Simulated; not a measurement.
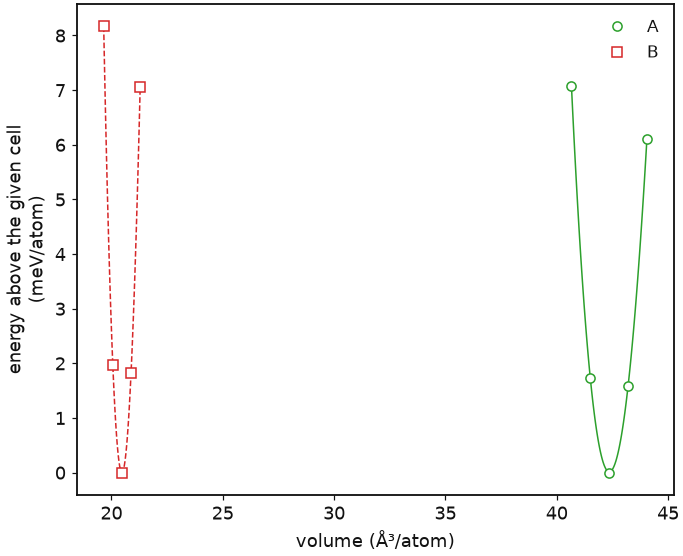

The figure compares two calculations of the energy against volume, each curve from its own zero. The first is for BaTe, space group P6_3/mmc (No. 194) (cell built by us, not taken from a database).

The cell holds 4 atoms.

Calculation: plane-wave density functional theory, PAW datasets, Gaussian smearing 0.05 eV: equation of state, the given cell scaled in volume with shape and atoms relaxed at each volume (as far as symmetry leaves them free); third-order Birch-Murnaghan fit. Level: PBEsol, no spin polarisation.

PAW set soft_2; wave cutoff 420 eV; k mesh 8×8×4.

In the second, Te is replaced by O on all its sites, which gives BaO in the same structure. The second calculation uses k mesh 10×10×6.

Q: Which of A and B is the second calculation, and what did the change do?

A: B. The equilibrium volume falls from 42.36 to 20.47 Å³/atom (−52 %) and the bulk modulus rises from 31.0 to 74.1 GPa (+139 %).

V0 and the bulk modulus come from third-order Birch–Murnaghan fits.

Wall-clock times with 4 atoms in the input, where recorded: PBEsol fixed-volume relaxation (8 runs), 9.3 to 13 s each; PBEsol single point (2 runs), 14 to 28 s each. They ran on 4 threads (processor not recorded). Each time covers all that its run computed. The program was a development build.
